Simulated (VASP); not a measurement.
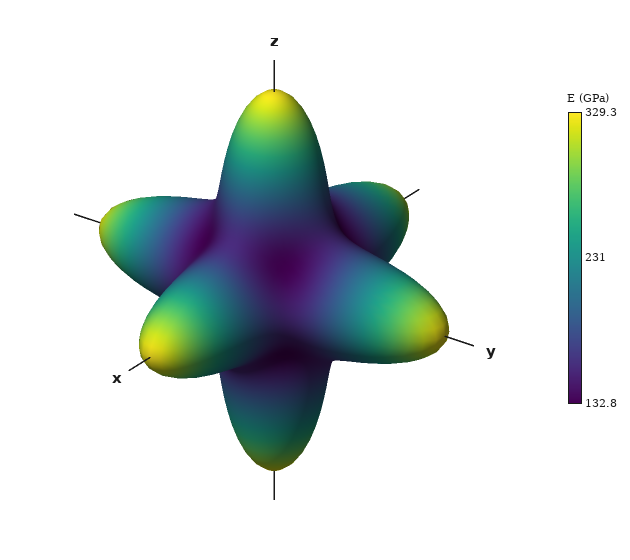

The figure shows the Young's modulus as a surface whose radius and colour give its value in each direction for BAs, space group Pm-3m (No. 221) (cell built by us, not taken from a database).

The given structure:
```yaml
crystal:
  lattice:
    - [2.92975, 0.00000, 0.00000]
    - [0.00000, 2.92975, 0.00000]
    - [0.00000, 0.00000, 2.92975]
  atoms:
    - { symbol: B, position: [0.50000, 0.50000, 0.50000] }
    - { symbol: As, position: [0.00000, 0.00000, 0.00000] }
```

Computed with VASP 6.6.1: plane-wave DFT, no spin polarisation; elastic constants in Voigt order on the axes of the given cell. Level: PBE.

| setting | value |
| --- | --- |
| k mesh | 7×7×7 |
| occupations | Gaussian |
| smearing width | 0.02 eV |
| potentials | VASP PAW PBE potentials, recommended |
| wave cutoff | 600 eV |
| read at | relaxed cell |

The cell shown is the relaxed one, at which the result was read.

How anisotropic is Young's modulus?

Answer. Over all directions E runs from 133 to 329 GPa, a ratio of 2.5.

What is E along the Cartesian axes and along their diagonal?

Answer. E is 329 GPa along x, y and z alike, and 133 GPa along the body diagonal x + y + z.

Keep in mind: imaginary modes.

The PBE elastic-constant run behind this (2 atoms in its input) needed 60 s (wall time) on one MPI rank of Intel Xeon 6975P-C (Granite Rapids). Command: `mpirun -np 1 vasp_std > vasp.out`. The host was shared with other jobs.
